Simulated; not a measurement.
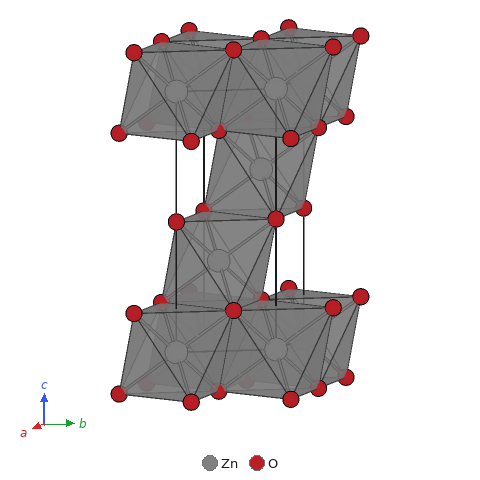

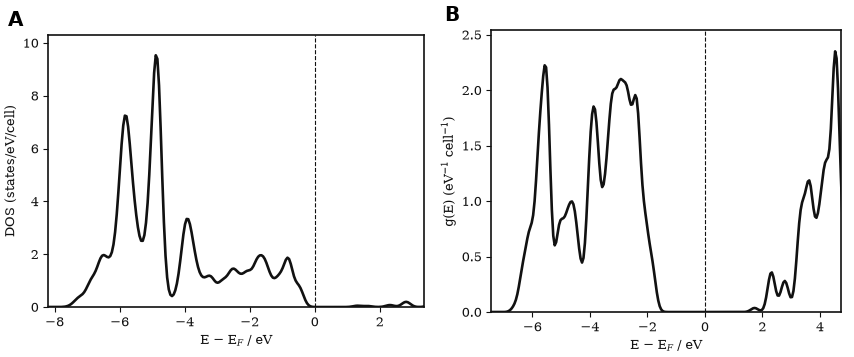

The first picture shows a structure, the second two computed total densities of states of different materials (energies from the Fermi level, put mid-gap where there is a gap; curves built from the levels of the k mesh are broadened by Gaussians of 0.3 to 0.4 eV). The structure was calculated with DFT, PBE, plane waves, PAW, no spin polarisation.

### Which plot belongs to the structure shown?

A. The structure is ZnO, space group R-3m, 2 atoms in the cell, rocksalt type, shear (111) strain +4.1%, and the calculation gives a gap of 0.7 eV. The other plot: B is MgS, space group I4/mmm, 2 atoms in the cell, rocksalt type, uniaxial (z) strain +0.3% (r2SCAN, gap 3.4 eV).

Wall time of the runs with 2 atoms in the input: PBE single point, 0.66 s; r2SCAN single point, 1.7 s. They ran on 4 threads (processor not recorded). This isn't a like-for-like benchmark. The program was a development build.
